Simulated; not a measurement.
Given this structure, the end point of a relaxation with the program, DFT PBE, scalar-relativistic, plane waves, PAW; the starting structure was generated, so it need not be a known form of this composition, written in its standard cell:

```cif
data_structure
_symmetry_space_group_name_H-M 'I4_1/amd:1'
_symmetry_Int_Tables_number 141
_cell_length_a 5.3023
_cell_length_b 5.3023
_cell_length_c 2.7303
_cell_angle_alpha 90.000
_cell_angle_beta 90.000
_cell_angle_gamma 90.000
_cell_volume 76.76
loop_
_atom_site_label
_atom_site_type_symbol
_atom_site_symmetry_multiplicity
_atom_site_Wyckoff_symbol
_atom_site_fract_x
_atom_site_fract_y
_atom_site_fract_z
_atom_site_occupancy
Al1 Al 4 a 0.00000 0.00000 0.00000 1
```

**Predict the [100] zone-axis pattern (300 kV, kinematic, B = 1 Å²).**

The spots form a centred rectangular net whose two shortest vectors correspond to d = 2.65 Å and 2.43 Å, 62.8° apart. They are 0 2 0 and 0 1 1. The pattern has symmetry 2mm. The lattice centring (I) removes all reflections that break h + k + l = 2n; a screw axis and a glide plane both extinguish reflections such as 0 0 2; reflections such as 0 2 -2, 0 2 2, 0 4 -2 are allowed by the space group but vanish because the atoms sit on special positions.

Strongest reflections with d > 0.81 Å, one of each family (|F|² from tabulated Gaussian fits of the electron scattering factors, times a small damping for the curvature of the Ewald sphere):

| hkl | d (Å) | I (strongest = 100) |
| --- | --- | --- |
| 0 2 0 | 2.651 | 100 |
| 0 1 1 | 2.427 | 40 |
| 0 4 0 | 1.326 | 13 |
| 0 3 1 | 1.484 | 10 |
| 0 6 0 | 0.884 | 3 |
| 0 5 1 | 0.989 | 2 |

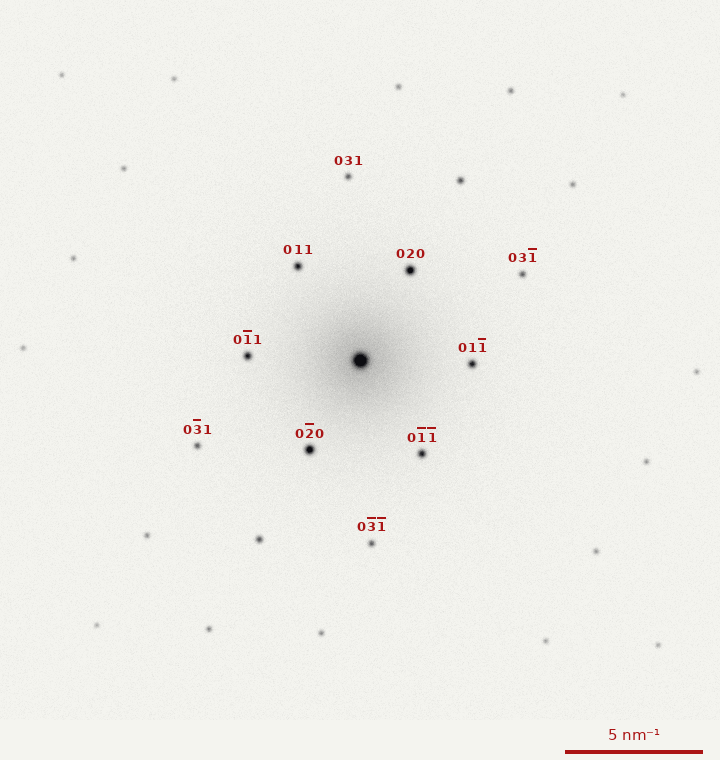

Calculated pattern, seen from the source side with [100] pointing towards the source.

Timing: the PBE cell relaxation behind this (2 atoms in its input) took 43 s of wall time on one thread (processor not recorded). The program was a development build.
